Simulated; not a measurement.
System: Mo.

Method: a formula put on the sites of a structure type, uncorrected energy per atom over the elements' standard states (H N O F Cl as gases), plane-wave PAW DFT, cell and atoms relaxed at 0 K and 0 GPa, spin start parallel or as listed, metals to 4 meV/atom. Level: PBEsol, no spin polarisation.

- wave cutoff: 420 eV

The names give the starting types; a cell can relax into another structure.

What does the calculation give for the energy above the element's standard state of each starting structure type? The cases: simple hexagonal; beta-tungsten (A15); lonsdaleite type; graphite type.

The lowest is beta-tungsten (A15), at 0.102 eV/atom; the next, lonsdaleite type, is 0.641 eV/atom higher.

| starting structure type | energy above the element's standard state (eV/atom) | volume per atom (Å³) | final space group number |
| --- | --- | --- | --- |
| simple hexagonal | 0.907 | 16.25 | 191 |
| beta-tungsten (A15) | 0.102 | 15.57 | 223 |
| lonsdaleite type | 0.743 | 15.92 | 194 |
| graphite type | 1.355 | 18.71 | 194 |

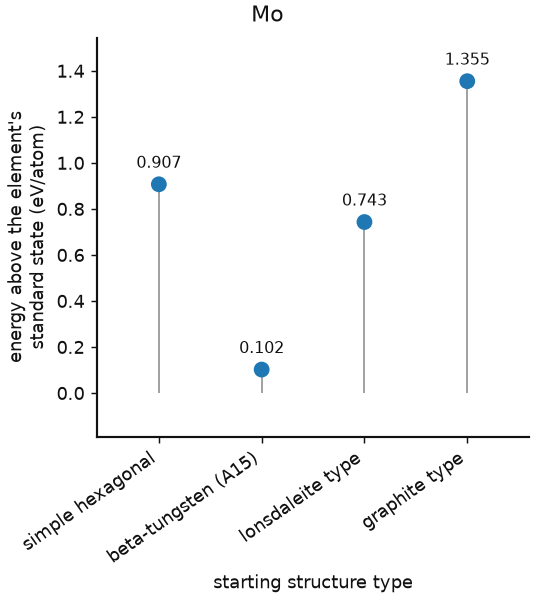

Run times: 4 timed runs behind this (PBEsol cell relaxation) took 38 to 99 s of wall time each, on one thread (processor not recorded). The program was a development build.
